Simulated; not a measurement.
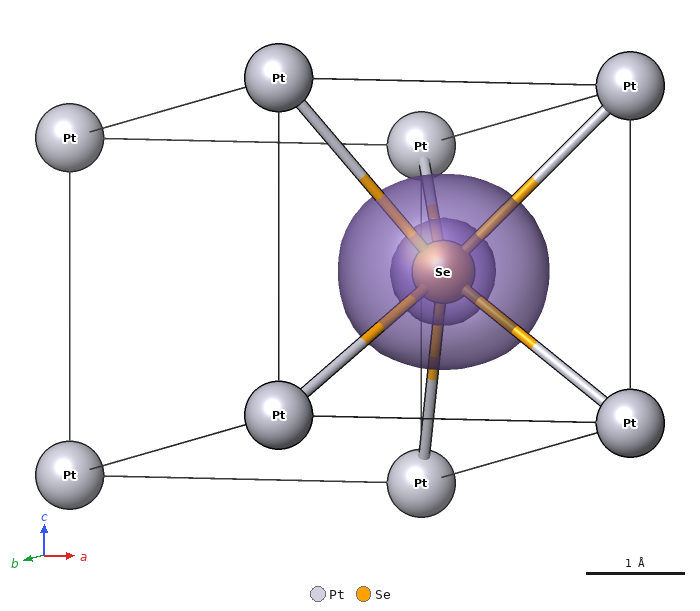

*PtSe. Isosurface of the electron localisation function at 0.65 (purple), seen at an oblique angle. Only the valence region is drawn (cores and ρ < 0.01 e/Å³ removed). Sticks mark near contacts.*

Space group P-6m2; a generated structure, not necessarily the stable one; built by placing these elements on a known structure type; computed pressure about −7 GPa in this cell.

Computed with Kohn-Sham DFT of a periodic cell, PBE, built-in PAW.

Q: Describe the localisation domains.

A: At this value the surface marks out one region wrapped around Se (its valence shell), counted in one cell of 2 atoms. Any copies at cell faces, edges or corners count once. Profiles from the grid: Pt–Se (2.74 Å): the ELF is about 0.35 at the midpoint.

Q: Does the calculation make it a metal, or give it a gap?

A: It has no gap at the Fermi level in this calculation; for some compounds with open d or f shells that is a failure of the functional, or of the magnetic order tried, and not a property.

A run of the PBE single point behind this (2 atoms in its input) needed 2.2 s on one thread of Intel Xeon at 2.3 GHz, with a peak memory of 0.36 GiB. The host was shared with other jobs. The program was a development build.
